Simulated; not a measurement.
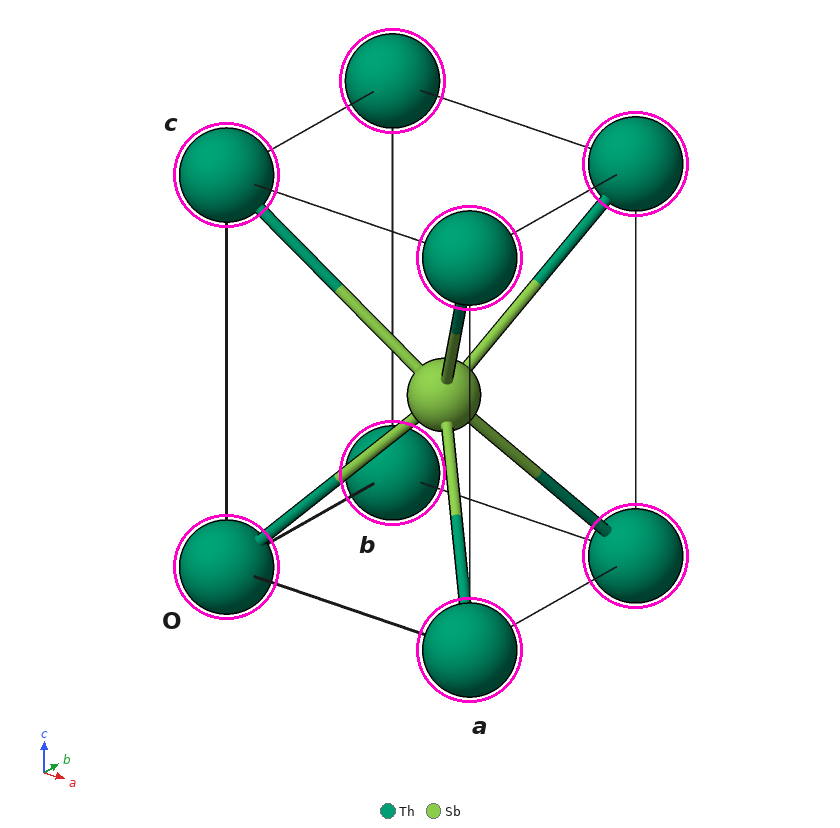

Crystal: ThSb, the end point of a relaxation at fixed volume with DFT PBEsol, scalar-relativistic, plane waves, PAW; the starting structure was generated, so it need not be a known form of this composition. One unit cell; the ringed atoms, with their copies on corners, edges and faces, form one crystallographic orbit. The drawing is computed from the coordinates (standard cell, symmetry found to 0.002 Å).

a = 4.214 Å, b = 4.214 Å, c = 4.145 Å, α = 90.00°, β = 90.00°, γ = 120.00°; space group P-6m2 (No. 187).

**Which Wyckoff position do the ringed atoms fill?**

Th on 1a, site symmetry -6m2: 12 operations a cell over 12 that keep the site give 1 atom, with 0 free parameters.

**List their coordinates.**

(0, 0, 0).

Timing: the PBEsol fixed-volume relaxation behind this (2 atoms in its input) took 17 s of wall time on 4 threads (processor not recorded). The program was a development build.
